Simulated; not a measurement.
# Single-point calculation, with input and output: RuS (part 2 of 2)

RuS (P-6m2, 4 atoms in the cell); DFT LDA+U, scalar-relativistic, plane waves, PAW, Ueff = 4 eV on Ru atom 1 d; Ueff = 4 eV on Ru atom 3 d, spin-polarised; cutoff 420 eV, 6×6×3 k-mesh, Gaussian smearing of 0.05 eV, collinear spins. The structure was built on a prototype by a generator; it need not be a known phase. It belongs to a series of runs on one base structure; here: ferromagnetic start, free, natural orbitals of the symmetric run filled by rank.

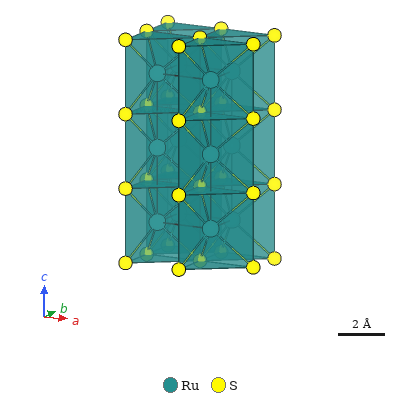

Figure 1. The structure as given in the input (polyhedral view of the cell of the calculation, seen slightly off an axis; polyhedra are completed across the faces of the cell). An atom can appear more than once, as a periodic image.

```
SCF converged after 34 iterations
Magnetization: 3.8909 μB (23.9454 up, 20.0546 down)
Absolute magnetization: 3.9016 μB (∫|ρ↑−ρ↓|, with the PAW one-centre terms)
Spin contamination: 0.0908 ħ² per cell (⟨S²⟩ above its minimum at these occupations)
Per-site moments (μB) at R_I (Å): [(1.6248993159664267, 1.050536625521251), (0.0832245033010764, 1.050536625521251), (1.6248993159664267, 1.050536625521251), (0.08322450330107642, 1.050536625521251)]
Free energy (F): -13247.386840 eV
Harris-Foulkes:  -13247.386840 eV  (|F-HF|=3.35e-9)
Internal energy: -13247.384379 eV  (E = F + TS)
E sigma→0 (E₀):  -13247.385610 eV
Entropy (-TS):   -0.002461 eV (-0.615 meV/atom)
Fermi energy:    13.937648 eV
--- Per-component energies (eV) ---
  E_band       = -322.837837
  E_kinetic    = 1242.224847
  E_local      = -3763.510716  (includes V_loc(G=0)·N_el)
  E_nonlocal   = 767.277638
  E_hartree    = 1281.529775
  E_xc         = -567.076339
  E_vxc        = -647.573014  (∫ρ·V_xc dr)
  E_hubbard    = 5.786383  (on-site DFT+U / exact-exchange correction)
  E_vhub       = -17.383263  (the Hubbard potential's part of the band-sum identity)
  E_paw        = -7824.842874  (= ΣΔE_a)
  E_vpaw       = -466.928960  (= ΣTr[D̂ρ^β])
  E_aug_tail   = -0.000454  (compensation charges beyond the density's cutoff)
  E_ewald      = -4390.222404
  E_core_change = 1.449765  (= ΣΔE_core)
  E_smearing   = -0.002461  (= −TS)
  E_closure    = 0.000000  (closes the sum)
  Σ components = -13247.386840   (vs F -13247.386840, Δ=0.00e0)
--- Specified on-site occupations, and those of the state reported ---
  electrons in the specified blocks: 11.8000 specified, 14.4781 found
  site 0 (l=d) ↓: largest change of an orbital's occupation 0.7711; electrons 1.0500 specified, 2.7350 found; spectral distance 1.0223
  site 2 (l=d) ↓: largest change of an orbital's occupation 0.7711; electrons 1.0500 specified, 2.7350 found; spectral distance 1.0223
  site 0 (l=d) ↑: largest change of an orbital's occupation 0.1415; electrons 4.8500 specified, 4.5041 found; spectral distance 0.2098
  site 2 (l=d) ↑: largest change of an orbital's occupation 0.1415; electrons 4.8500 specified, 4.5041 found; spectral distance 0.2098
--- Forces (eV/Å), atoms counted from 1 ---
  atom   1  Ru     0.00000000     0.00022729     0.00000000
  atom   2  S      0.00000000    -0.00024633     0.00000000
  atom   3  Ru     0.00000000     0.00022729     0.00000000
  atom   4  S      0.00000000    -0.00024633     0.00000000
  max |Σ_I F_I| component: 3.81e-5 eV/Å
--- Stress (GPa, compression-positive) ---
      -13.629111      -0.000000       0.000000
        0.000000     -13.628023       0.000000
        0.000000       0.000000     -16.783614
  P = ⅓ Tr σ = -14.6802 GPa (-146.802 kbar)
--- Band table (eV; the first three rows and the last of 52) ---
  k-point 0 ↑: bands = ["-58.5987", "-58.5970", "-29.4502", "-29.3718", "-28.3325", "-28.3321", "-28.3253", "-28.3249", "-1.3626", "-0.0675", "5.9592", "7.9608", "9.0203", "9.0203", "9.2687", "9.2691", "10.3326", "10.3326", "11.2630", "11.2635", "11.2730", "11.3798", "14.1160", "14.1161", "14.5933", "14.5933", "16.5510", "19.7623", "21.3019", "21.5097", "22.0364", "22.0365"]
  k-point 1 ↑: bands = ["-58.5976", "-58.5965", "-29.4316", "-29.3922", "-28.3307", "-28.3303", "-28.3271", "-28.3267", "-1.0948", "-0.4621", "6.6682", "7.7571", "9.1540", "9.1540", "9.3241", "9.3244", "10.3169", "10.3170", "10.7455", "10.8084", "10.8088", "10.8624", "14.4307", "14.4308", "14.7117", "14.7117", "17.5151", "18.8641", "22.3711", "22.3711", "22.4076", "22.6597"]
  k-point 2 ↑: bands = ["-58.5977", "-58.5947", "-29.4471", "-29.3694", "-28.3534", "-28.3453", "-28.3372", "-28.3299", "-1.0649", "-0.0038", "6.3294", "7.7095", "8.8284", "8.9053", "9.0040", "9.3236", "9.8515", "10.1021", "10.6910", "11.1756", "11.4668", "13.0820", "13.4010", "13.4620", "14.0765", "14.6485", "17.8445", "20.9867", "20.9888", "21.1355", "22.7799", "23.1576"]
  k-point 25 ↓: bands = ["-57.3821", "-57.3803", "-27.8249", "-27.7860", "-27.3295", "-27.3238", "-27.2871", "-27.2827", "0.3427", "0.6108", "7.5111", "7.7697", "8.4322", "9.2298", "9.4687", "9.7966", "11.9689", "12.0560", "13.3339", "13.8704", "14.5044", "14.9325", "14.9743", "15.4750", "16.2230", "16.4267", "18.8177", "20.7267", "21.2853", "21.3804", "21.9626", "23.3770"]
Occupation matrices written to [file]
--- Löwdin populations: 4 sites ---
  site symbol       q [e]    m [muB]
     0     Ru     15.7516     1.7911
     1      S      6.0843     0.1511
     2     Ru     15.7516     1.7911
     3      S      6.0843     0.1511
  spilling = 0.007461 (of n_electrons = 44.000000)
--- Occupation matrices: 2 shells (run DFT+U table (all-electron-ortho-atomic); ε = 8.23e-3) ---
  Ru0 d_4D: site group D3h (-6m2)
  Ru0 d_4D up     Tr n = 4.5041  λ = 0.829 0.829 0.928 0.928 0.991  [2× xz 0.50 E''(1.00) | 2× x2-y2 0.50 E'(1.00) | z2 1.00 A1'(1.00)]
  Ru0 d_4D dn     Tr n = 2.7350  λ = 0.268 0.443 0.443 0.791 0.791  [z2 1.00 A1'(1.00) | 2× xz 0.50 E''(1.00) | 2× x2-y2 0.50 E'(1.00)]
  specified occupation → Ru0 d_4D up: matrix, ‖Δ‖_F = 0.2098, Tr Δ = +0.3459, displaced = 0.1943, d_λ = 0.2098; orbital distance = 0.0000
  specified occupation → Ru0 d_4D dn: matrix, ‖Δ‖_F = 1.0223, Tr Δ = -1.6850, displaced = 1.0214, d_λ = 1.0223; orbital distance = 0.7071
  Ru2 d_4D: site group D3h (-6m2)
  Ru2 d_4D up     Tr n = 4.5041  λ = 0.829 0.829 0.928 0.928 0.991  [2× xz 0.50 E''(1.00) | 2× x2-y2 0.50 E'(1.00) | z2 1.00 A1'(1.00)]
  Ru2 d_4D dn     Tr n = 2.7350  λ = 0.268 0.443 0.443 0.791 0.791  [z2 1.00 A1'(1.00) | 2× xz 0.50 E''(1.00) | 2× x2-y2 0.50 E'(1.00)]
  specified occupation → Ru2 d_4D up: matrix, ‖Δ‖_F = 0.2098, Tr Δ = +0.3459, displaced = 0.1943, d_λ = 0.2098; orbital distance = 0.0000
  specified occupation → Ru2 d_4D dn: matrix, ‖Δ‖_F = 1.0223, Tr Δ = -1.6850, displaced = 1.0214, d_λ = 1.0223; orbital distance = 0.7071
  Tr n, λ and their labels are of the run-group-symmetrised matrices; stabiliser: 24 of 48 elements of G0×{1,Θ} (closed), max defect 2.6e-4 at τ = 1.7e-3
```

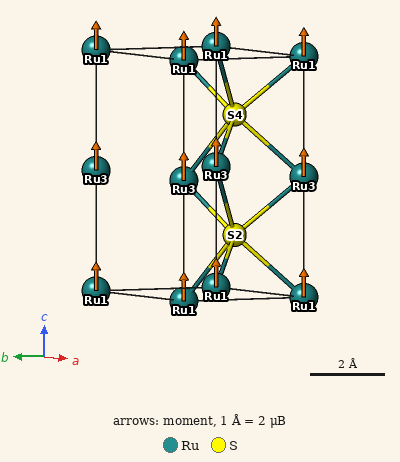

Figure 2. Magnetic moments of the sites as orange arrows (ball-and-stick view of the cell of the calculation, seen at an oblique angle; atoms are numbered from 1 in the order of the input); small moments hardly show. The run is collinear, so the axis drawn is arbitrary. Site moments: Ru1, Ru3 (1.62 μB); S2, S4 (0.08 μB). They are counted near the atoms and needn't add up to the moment of the cell.

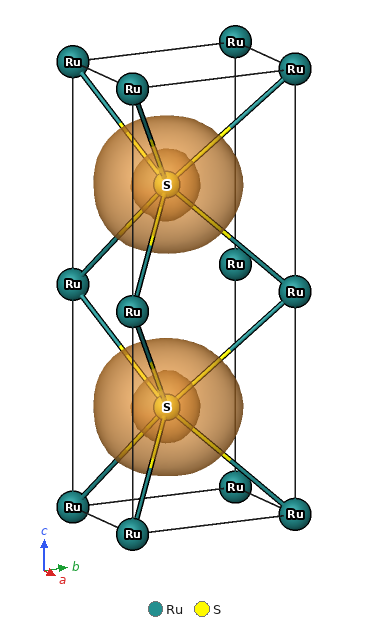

Figure 3. Isosurface of the ELF at 0.65 (orange), seen slightly off an axis. Core shells and regions of very low density are left out. Sticks mark near contacts. The outline is the calculation cell. Profiles from the grid: Ru–S (2.55 Å): the ELF peaks at about 0.85 in the valence shell of S, 0.8 Å from its nucleus, and drops to about 0.25 between the two atoms. In a PAW calculation such maps are meaningful between the atoms, not at the nuclei.

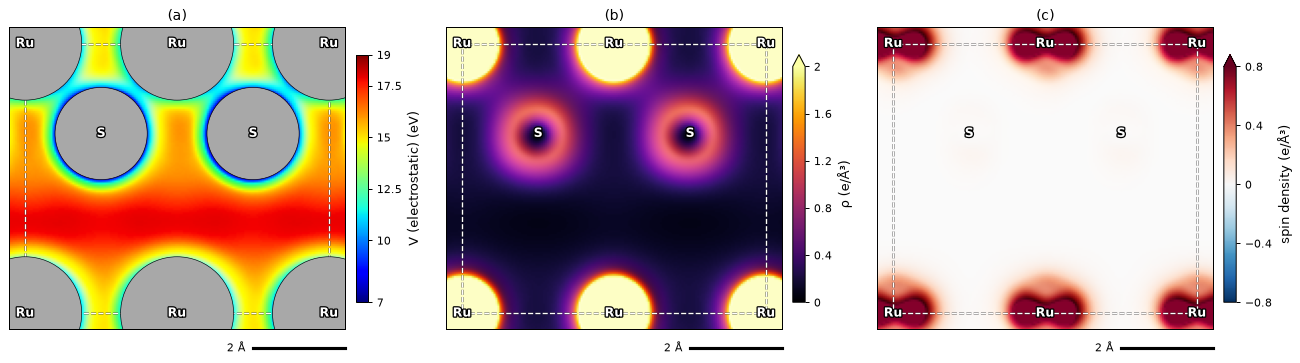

Figure 4. (a) electrostatic potential (local pseudopotential plus Hartree) felt by an electron; (b) valence pseudo-density; (c) magnetisation density (up minus down) on the (110) plane of the calculation cell. Grey discs, where drawn, cover atomic cores. The section cuts through Ru and S sites. Ru–S (2.55 Å): ρ is about 0.43 e/Å³ halfway. Away from the nuclei the density in this plane falls to 0.05 e/Å³ at its lowest. The cell of the calculation (4 atoms) carries 3.9 μB net. Outside the cores the potential energy rises away from the atoms and is highest about 2.1 Å from the nearest atoms; outside the discs it spans about 10 eV, and its zero is arbitrary.

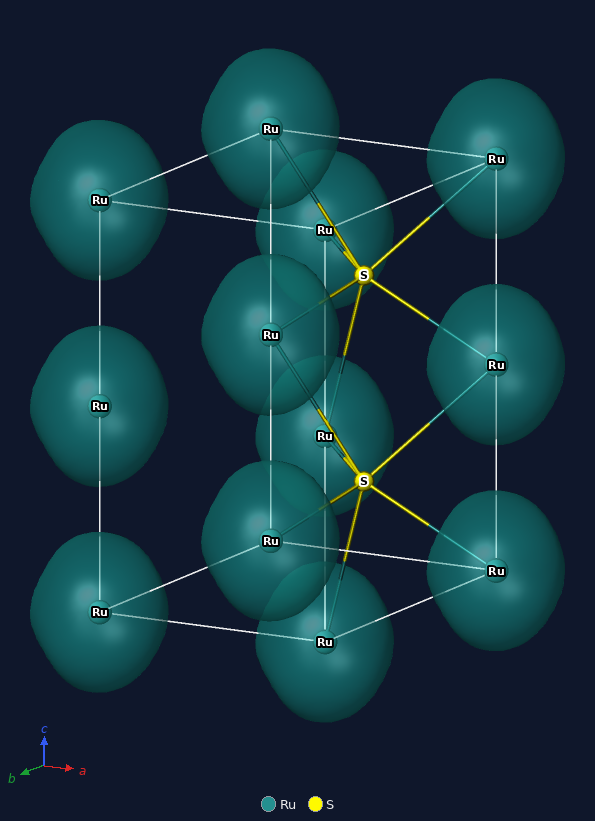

Figure 5. Isosurface of the spin density at +0.1 e/Å³ (teal), seen at an oblique angle. Sticks mark near contacts. The outline is the calculation cell. The cell of the calculation (4 atoms) carries 3.9 μB net.

This output came from the following input.

**Input**
```yaml
crystal:
  lattice:
    - [3.36896832, 0.0, 0.0]
    - [-1.68448416, 2.91761215, 0.0]
    - [0.0, 0.0, 6.57589234]
  atoms:
    - { symbol: Ru, position: [0.0, 0.0, 0.0], spin: 4.0 }
    - { symbol: S, position: [0.6666666667, 0.3333333333, 0.25] }
    - { symbol: Ru, position: [0.0, 0.0, 0.5], spin: 4.0 }
    - { symbol: S, position: [0.6666666667, 0.3333333333, 0.75] }
basis:
  ecutwfc: 420
  ecutrho_ratio: 4
kpoints:
  mp_grid: { grid: [6, 6, 3] }
hamiltonian:
  xc: lda
  hubbard:
    sites:
      - { site: 0, l: d, u_eff: 4.0, starting_ns: [{ spin: up, occupation_matrix: s0up }, { spin: down, occupation_matrix: s0down }] }
      - { site: 2, l: d, u_eff: 4.0, starting_ns: [{ spin: up, occupation_matrix: s2up }, { spin: down, occupation_matrix: s2down }] }
    occupation_matrices:
      s0up:
        matrix:
          - [0.97, 0.0, 0.0, 0.0, 0.0]
          - [0.0, 0.97, 0.0, 0.0, 0.0]
          - [0.0, 0.0, 0.97, 0.0, 0.0]
          - [0.0, 0.0, 0.0, 0.97, 0.0]
          - [0.0, 0.0, 0.0, 0.0, 0.97]
      s0down:
        matrix:
          - [0.02, 0.0, 0.0, 0.0, 0.0]
          - [0.0, 0.02, 0.0, 0.0, 0.0]
          - [0.0, 0.0, 0.02, 0.0, 0.0]
          - [0.0, 0.0, 0.0, 0.02, 0.0]
          - [0.0, 0.0, 0.0, 0.0, 0.97]
      s2up:
        matrix:
          - [0.97, 0.0, 0.0, 0.0, 0.0]
          - [0.0, 0.97, 0.0, 0.0, 0.0]
          - [0.0, 0.0, 0.97, 0.0, 0.0]
          - [0.0, 0.0, 0.0, 0.97, 0.0]
          - [0.0, 0.0, 0.0, 0.0, 0.97]
      s2down:
        matrix:
          - [0.02, 0.0, 0.0, 0.0, 0.0]
          - [0.0, 0.02, 0.0, 0.0, 0.0]
          - [0.0, 0.0, 0.02, 0.0, 0.0]
          - [0.0, 0.0, 0.0, 0.02, 0.0]
          - [0.0, 0.0, 0.0, 0.0, 0.97]
    ns_hold: { iters: 10 }
scf:
  occupations: { method: gaussian, width: 0.05 }
  lower_state_search: "off"
  max_iter: 150
output:
  forces: true
  stress: true
  eigenvalues: true
  populations: true
  hubbard: { sites: [{ site: 0, l: d }, { site: 2, l: d }] }
  write_density: true
  write_potential: true
  elf: true
  volumetric_format: npy
magnetization:
  spin_polarized: true
```

Launched with:
```bash
dft run input.yaml --threads 2 --pin off --max-ram 3072MiB --backend cpu --events-out ev --progress --plain --runs-dir out
```

**Summary**

```tsv
quantity	value
outcome	converged
space group (tolerance 0.01 Å)	P-6m2 (187)
electrons treated	44
free energy	−13247.3868 eV
Fermi energy	13.938 eV
gap on the k-point mesh	none (metallic)
net moment of the cell	3.89 μB
integrated absolute moment	3.90 μB
pressure	−14.68 GPa
largest force (length of the vector)	under 0.001 eV/Å
hardware	2 threads of Arm Neoverse V2, 112 GiB of memory available, shared host
wall time	19 s (CPU time 36 s)
peak memory	0.37 GiB
```

The program warns: the typed occupations were not kept; the occupation matrices lower the symmetry. The cell is under a tension of 14.7 GPa at this level, so it is not at its volume of zero pressure.
